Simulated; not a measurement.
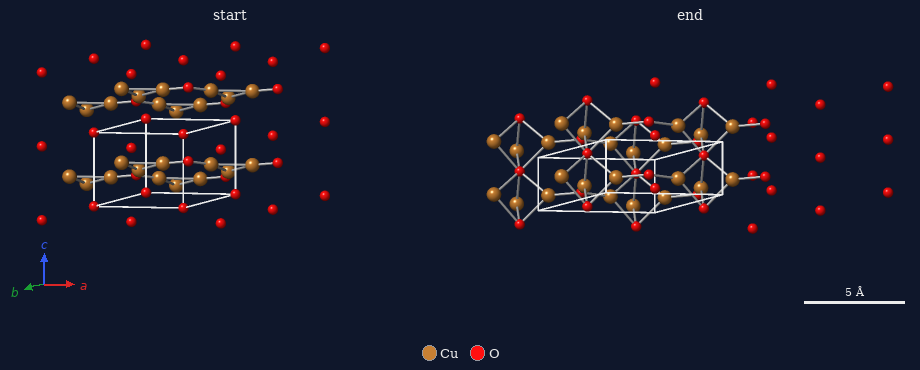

The structure of a crystal of Cu3O2 (a generated structure, set up in P-6m2) (coarse preliminary run) before (left) and after (right) a relaxation, at one scale.

A ball-and-stick model of the cell of the calculation, repeated 2 × 2 × 2 with one cell outlined, seen from a free direction.

Theory: DFT PBE, scalar-relativistic, plane waves, PAW.

The input:
```yaml
crystal:
  lattice:
    - [4.53263875, 0.0, 0.0]
    - [-2.26631937, 3.9253803, 0.0]
    - [0.0, 0.0, 3.7941285]
  atoms:
    - { symbol: Cu, position: [0.48796074, 0.51203926, 0.5], spin: 1.0 }
    - { symbol: Cu, position: [0.48796074, 0.97592148, 0.5], spin: -1.0 }
    - { symbol: Cu, position: [0.02407852, 0.51203926, 0.5], spin: -1.0 }
    - { symbol: O, position: [0.0, 0.0, 0.0] }
    - { symbol: O, position: [0.66666667, 0.33333333, 0.5] }
basis:
  ecutwfc: 420
kpoints:
  mp_grid: { grid: [6, 6, 4] }
hamiltonian:
  xc: pbe
scf:
  occupations: { method: gaussian, width: 0.1 }
  lower_state_search: "off"
output:
  forces: true
  stress: true
  eigenvalues: true
  populations: true
magnetization:
  spin_polarized: true
relax:
  adjacent_minimum: "off"
  f_tol: 0.04
  max_steps: 70
  cell: { stress_tol: 0.4 }
```

Command:
```bash
dft run input.yaml --threads 1 --pin off --max-ram 2560MiB --backend cpu --events-out ev --progress --plain --runs-dir out
```

Q: Summarise the run.

A: The run was cut off at its time limit before the program reported convergence, but its last step already meets the force threshold: the largest component is 0.011 eV/Å against 0.04 eV/Å. The pressure is within 0.06 GPa of its target. After 30 accepted moves (35 points after the start) the energy has fallen by 2864 meV per atom. Largest force component: 18 eV/Å at the start, 0.011 eV/Å at the end. Pressure: 89.25 GPa at the start and 0.06 GPa at the end. The line search rejected the trial steps at points 23, 24, 26 of the run, counted from 0. The SCF was repeated twice at an unchanged geometry on a basis and grid sized afresh for the cell, which shifted the energy by 134 meV per atom at most. The largest move relative to the cell is that of O4, 2.72 Å along [1 −1 0]. Largest moves by element: O 2.72 Å, Cu 0.69 Å. The volume changes by +21.6 %, with a = b 4.533 → 5.902 Å (+30.2 %), c 3.794 → 2.719 Å (−28.3 %). Near-neighbour distances that change, for instance: Cu1–O4 4.275 → 2.095 Å, Cu2–O4 2.957 → 2.094 Å, Cu2–Cu3 2.430 → 3.147 Å, Cu1–Cu2 2.430 → 3.143 Å. New near contacts form: Cu1–O4 (4.27 → 2.09 Å), Cu2–O4 (2.96 → 2.09 Å), Cu3–O4 (2.96 → 2.09 Å). Near contacts open: Cu1–Cu2 (2.10 → 2.76 Å), Cu1–Cu3 (2.10 → 2.76 Å), Cu2–Cu3 (2.10 → 2.76 Å). The space group (tolerance 0.01 Å) goes from P-6m2 (No. 187) to Amm2 (No. 38). The program noted that the starting moments weren't kept. The run took 33 min on 1 thread of Intel(R) Xeon(R) Processor @ 2.70GHz, on a shared host, peak memory 0.5 GiB.
